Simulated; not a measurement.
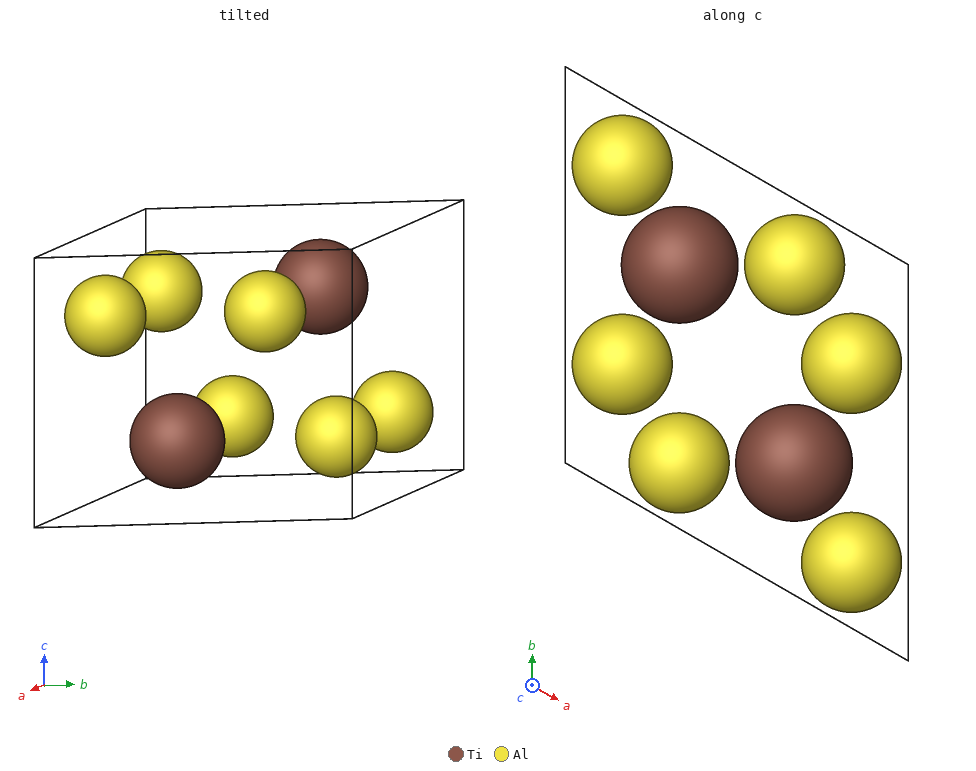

Structure drawing (spheres-only), viewed slightly off an axis and along the c axis. The conventional unit cell is drawn as a box. Cell: a = 5.57 Å, b = 5.57 Å, c = 4.72 Å, α = 90.00°, β = 90.00°, γ = 120.00°.

The initial geometry was a structure type filled with these elements by a generator (whether the compound takes this form wasn't checked). Earlier steps of the study, as a rule a relaxation of our own, may have changed the cell and positions, so they can lie some per cent off the listed ones. A calculation with the program used it as input.

Question: Describe the crystal.

Answer: It has the composition TiAl3. The symmetry is that of P6_3/mmc (No. 194), on a primitive hexagonal lattice. Atoms per cell: 8 (2 Ti, 6 Al). About every Ti there are twelve Al in an anticuboctahedral arrangement at about 2.8 to 2.9 Å. Al is coordinated by eight Al and four Ti in an anticuboctahedral arrangement (about 2.8 to 2.9 Å to Al, 2.8 to 2.9 Å to Ti).

The calculation: DFT PBE, scalar-relativistic, plane waves, PAW, with a 420 eV plane-wave basis, the zone sampled with 12×12×8 points, Gaussian smearing of 0.1 eV, no spin polarisation.

Question: How large a gap does the method give, if there is one?

Answer: No gap: in this calculation bands cross the Fermi level.

Question: How charged are the atoms, by the Bader scheme?

Answer: Ti +0.77 e; Al -0.26 e.

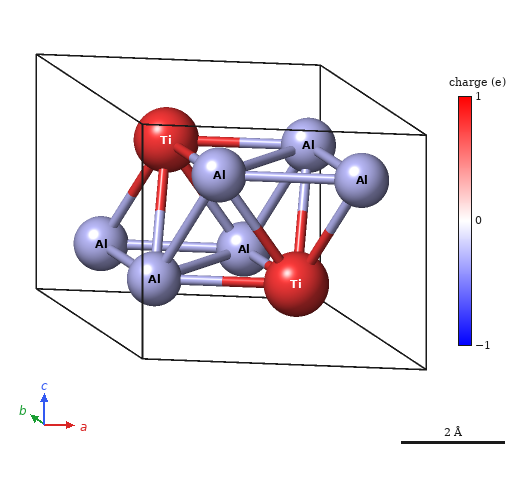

The atoms coloured by those charges. The run's cell of 8 atoms is drawn.

Question: Do the forces and the stress vanish for this geometry?

Answer: Yes. All forces vanish to within 0.01 eV/Å. The pressure is 0.0 GPa, close to zero.

The PBE single point behind this (8 atoms in its input) took 32 s (wall time) on 4 threads of AMD EPYC 7R43 (Zen 3), with a peak memory of 0.89 GiB. The command was `dft run input.yaml --threads 4 --pin off --max-ram 8192MiB --backend cpu --events-out ev --progress --plain --runs-dir out`. The host was shared with other jobs. The program was a development build.
